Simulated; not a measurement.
System: Mo.

```
Mo
1.0
     5.79294    0.00000    0.00000
     0.00000    5.79294    0.00000
     0.00000    0.00000    5.79294
Mo
8
Direct
  0.75000 0.25000 0.25000
  0.25000 0.75000 0.25000
  0.25000 0.25000 0.75000
  0.75000 0.75000 0.75000
  0.50000 0.00000 0.00000
  0.00000 0.50000 0.00000
  0.00000 0.00000 0.50000
  0.50000 0.50000 0.50000
```

Space group Fd-3m; set up as Mo, diamond; a generated structure, not necessarily the stable one; changed on purpose from its base cell (volume × 1.04); computed pressure about −4 GPa in this cell; computed without spin polarisation.

All numbers below come from DFT, revPBE, plane waves (420 eV) with PAW, scalar-relativistic.

**What will maps of the valence pseudo-density and electron localisation function show?**

Mo–Mo (2.51 Å): the density is about 0.61 e/Å³ at the midpoint; the ELF is about 0.40 at the midpoint.

**Metal or insulator at this level of theory?**

It has no gap at the Fermi level in this calculation.

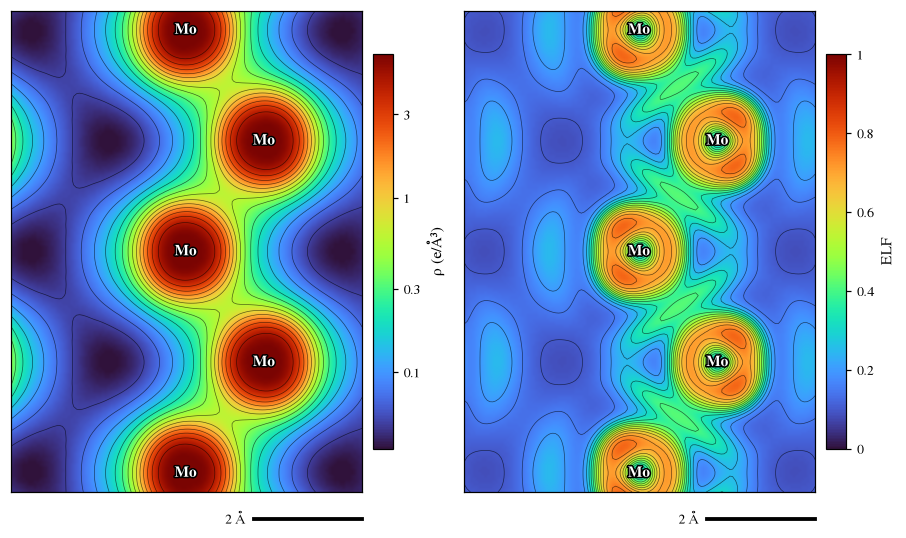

Computed valence pseudo-density and electron localisation function on the (101) plane of the conventional cell, in this order. 

The density is the valence pseudo-density of a PAW calculation; it isn't the true density close to the nuclei.

Cost: the revPBE equation of state behind this (2 atoms in its input) took 1.9 s of wall time on 2 threads of Intel Xeon Platinum 8488C (Sapphire Rapids). Command: `dft run input.yaml --threads 2 --pin off --max-ram 5120MiB --backend cpu --events-out ev --progress --plain --runs-dir out`. The host was shared, and the program was a development build.
